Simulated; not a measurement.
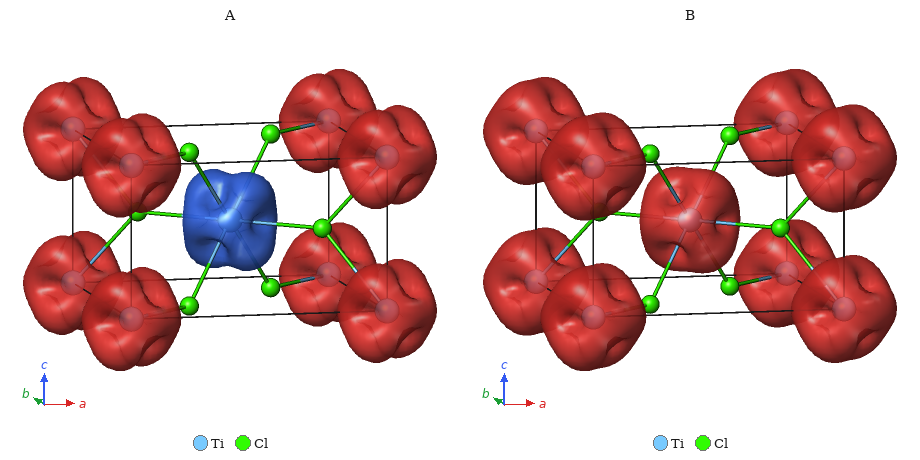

Figure. TiCl$_{2}$. Spin density of two self-consistent states of the same cell, at +0.06 (red) and −0.06 e/Å³ (blue).

Space group P4₂/mnm; started from the rutile prototype, which need not be the ambient phase; spin-polarised.

Level of theory: DFT PBEsol, scalar-relativistic, plane waves, PAW.

In a PAW calculation such maps are meaningful between the atoms, not at the nuclei.

Which magnetic state is the more stable, and how do they differ?

Answer. State A: antiferromagnetic in this solution, which needn't be the ground state, with nearest magnetic neighbours parallel and the sign changing further off; Ti: +1.1 μB and −1.1 μB in one cell of 6 atoms. State B: parallel moments (a ferromagnetic arrangement) in this solution; Ti: +1.4 μB (×2) in one cell of 6 atoms. State B lies lower by 24 meV per atom.

Wall time of the runs with 6 atoms in the input: PBEsol single point, 85 s; PBEsol cell relaxation, 4.1 min. They ran on one thread of Arm Neoverse V2. Each time covers all that its run computed. The hosts were shared, and the program was a development build.
